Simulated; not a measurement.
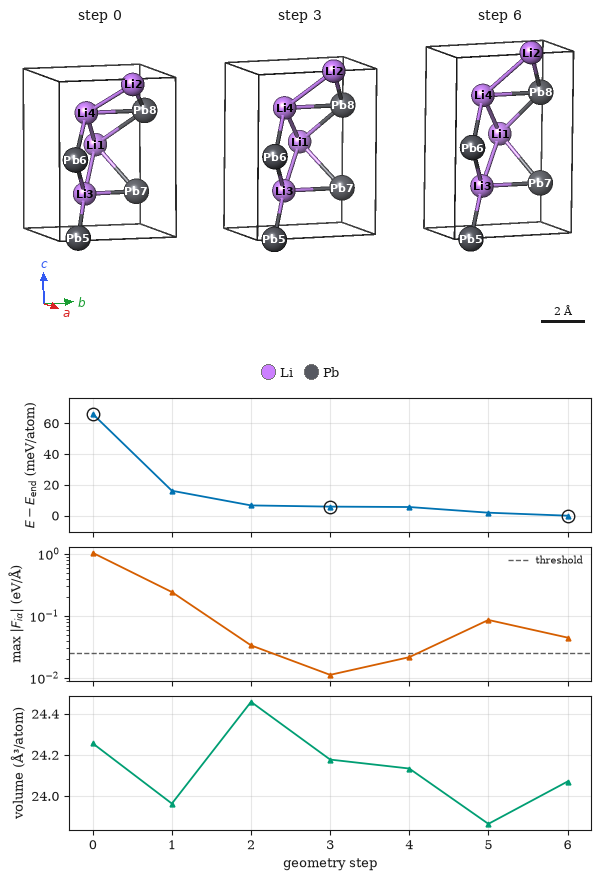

Frames of a relaxation of crystalline LiPb (a generated structure, set up in P1) (coarse preliminary run), marked on the history of the run. The picture is a ball-and-stick view of the cell of the calculation, seen slightly off an axis.

The calculation used DFT PBE, scalar-relativistic, plane waves, PAW.

Input file:
```yaml
crystal:
  lattice:
    - [-0.0215880584, 4.3614022879, 0.0265129654]
    - [-0.0696451791, 0.0367120371, 5.8834637358]
    - [7.5638070249, -0.0372205589, -0.0867181868]
  atoms:
    - { symbol: Li, position: [0.0190267458, 0.6108853347, 0.5087193127] }
    - { symbol: Li, position: [-0.0262658815, 0.6401025525, -0.0365235184] }
    - { symbol: Li, position: [0.4946749684, 0.370963457, 0.2455816654] }
    - { symbol: Li, position: [0.5176160538, 0.3805570876, 0.7545037164] }
    - { symbol: Pb, position: [-0.0225110768, 0.1655253276, 0.0147229531] }
    - { symbol: Pb, position: [-0.0350116262, 0.1478991686, 0.5029258329] }
    - { symbol: Pb, position: [0.4894812077, 0.8163521507, 0.2495050573] }
    - { symbol: Pb, position: [0.5629896089, 0.8677149214, 0.7605649806] }
basis:
  ecutwfc: 420
kpoints:
  mp_grid: { grid: [6, 4, 4] }
hamiltonian:
  xc: pbe
scf:
  occupations: { method: gaussian, width: 0.2 }
  lower_state_search: "off"
output:
  forces: true
  stress: true
  eigenvalues: true
relax:
  adjacent_minimum: "off"
  f_tol: 0.025
  max_steps: 60
  cell: { stress_tol: 0.25 }
```

Run as
```bash
dft run input.yaml --threads 1 --pin off --max-ram 2048MiB --backend cpu --events-out ev --progress --plain --runs-dir out
```

Q: Describe the path.

A: The run was cut off at its time limit before it had confirmed the relaxation, so the last structure need not be the relaxed one. After 6 geometry steps the energy has fallen by 66.1 meV per atom. The largest force component goes from 1 to 0.045 eV/Å. Pressure: 0.25 GPa at the start and 0.08 GPa at the end. The atom that moves furthest relative to the cell is Li2 (0.38 Å along [2 0 3]). By element the largest moves are Li 0.38 Å, Pb 0.29 Å. The drawn cell changes as follows: a 4.362 → 3.781 Å (−13.3 %), b 5.884 → 5.922 Å (+0.6 %), c 7.564 → 8.600 Å (+13.7 %), α 91.3° → 89.6°, β 90.6° → 89.9°, γ 89.3° → 90.3°; the volume changes by −0.8 %. Some distances before and after: Li2–Pb8 2.709 → 3.202 Å, Li2–Li4 2.948 → 3.361 Å, Li3–Pb7 2.620 → 2.957 Å, Pb6–Pb8 3.642 → 3.313 Å. Among the angles between lasting bonds that change: Pb8–Li2–Pb8 92.1° → 73.1°, Pb7–Li2–Pb8 69.1° → 86.7°, Pb5–Li3–Pb6 70.2° → 86.8°. The space group stays P1 (No. 1). Cost: 4.7 min on 1 thread of Arm Neoverse V2 (shared host), peak memory 0.57 GiB. From step 0 to 3: Li2 moves most (0.30 Å), volume −0.3 %, energy −60.2 meV per atom. From step 3 to 6: Li2 moves most (0.06 Å), volume −0.4 %, energy −5.9 meV per atom.

| step | E − E(0), meV/atom | largest force component, eV/Å | pressure, GPa | volume, Å³/atom |
| --- | --- | --- | --- | --- |
| 0 | 0.00 | 1.0418 | 0.25 | 24.256 |
| 1 | -49.88 | 0.2431 | 0.52 | 23.964 |
| 2 | -59.41 | 0.0336 | -0.26 | 24.458 |
| 3 | -60.20 | 0.0112 | -0.04 | 24.178 |
| 4 | -60.46 | 0.0217 | 0.03 | 24.134 |
| 5 | -64.15 | 0.0863 | 0.25 | 23.865 |
| 6 | -66.09 | 0.0449 | 0.08 | 24.071 |
